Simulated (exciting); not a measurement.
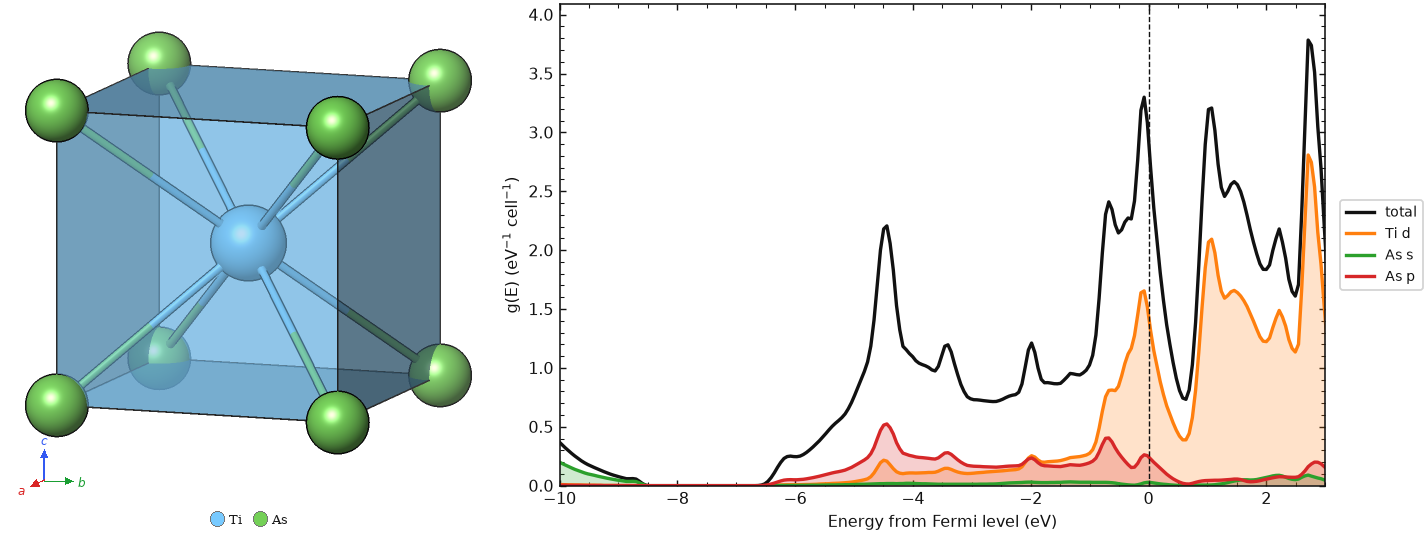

What does this figure show?

Density of states of CsCl-type TiAs, space group Pm-3m, 2 atoms in the cell (cubic a = 3.195 Å), beside the structure. Level of theory: LDA with TS dispersion, all-electron LAPW+lo, shipped species files, valence relativity iora*, spin-orbit coupling, no magnetisation, 7×7×7 k mesh in the self-consistent step, Gaussian smearing of 0.14 eV; code exciting sodium. Energies are counted from the Fermi level. The partial curves are projected inside the muffin-tin spheres; the rest of the total lies in parts that aren't drawn and between the spheres.

It is a metal. The density of states is about 2.9 per eV and cell at the Fermi level (mean within 0.1 eV) and changes fast nearby: within 0.3 eV it runs from 1.4 to 3.3 per eV and cell. By projected weight, the states within 0.3 eV of the Fermi level are Ti d (83 %) and As p (13 %).

The density of states comes from the program's own step for it, whose mesh and broadening can differ from those of the self-consistent step. The k mesh is thin for a metal, so its Fermi level is uncertain. The cell was built by a generator and needn't be a form met in nature. The k mesh is thin for a density of states, so fine features aren't converged.

Cost: the exciting run behind this (2 atoms in its input) took 2 min of wall time on one thread of Arm Neoverse V2. Command: `OMP_NUM_THREADS=1 exciting_smp`. The host was shared with other jobs, which can slow a run.
